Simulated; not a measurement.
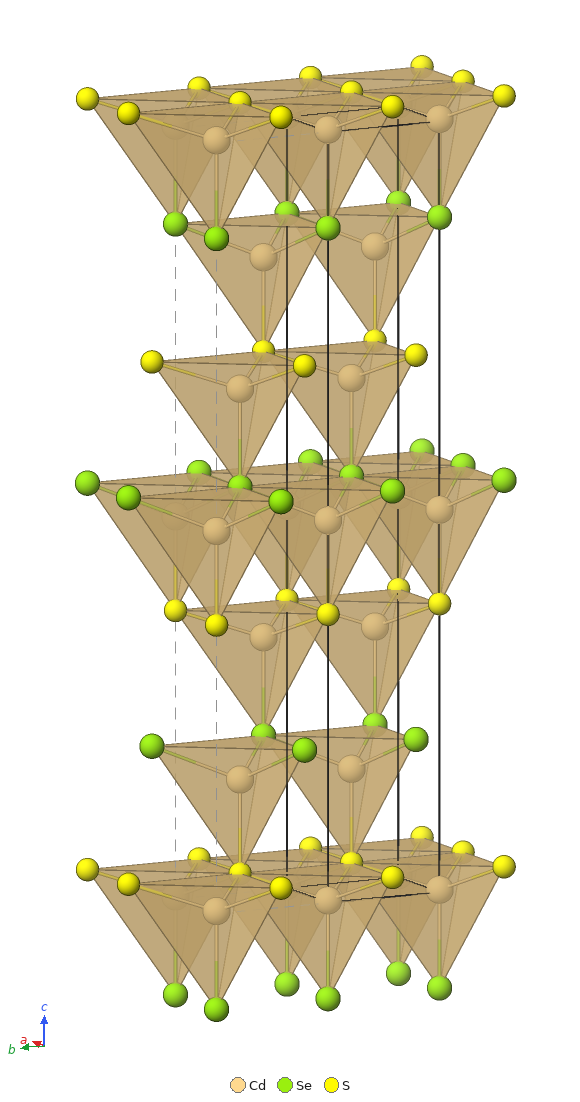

An orthographic polyhedral view of the structure, from a general direction. The conventional unit cell (solid box) is repeated to 1×2×1 cells. Some atoms of the next cells are drawn as well.

Cd2SeS, space group R3m (No. 160), a = 4.28 Å, b = 4.28 Å, c = 21.02 Å, α = 90.00°, β = 90.00°, γ = 120.00°.

The calculation used DFT r2SCAN, scalar-relativistic, plane waves, PAW, with wavefunction cutoff 500 eV, k-points about 0.29 Å⁻¹ apart, Gaussian smearing of 0.02 eV, no spin polarisation.

> What is the band gap, if any?

A semiconductor at this level, with a gap of 1.08 eV, direct.

It goes back to a structure type filled with these elements by a generator (whether the compound takes this form wasn't checked). Earlier steps of the study may have refined or changed the cell and positions. The program was used for an electronic-structure calculation on it.

The run behind this (4 atoms in its input, 2 SCF iterations) took 23 s of wall time on one thread of Intel Xeon 6975P-C (Granite Rapids), with a peak memory of 0.6 GiB. The host was shared with other jobs. The program was a development build.
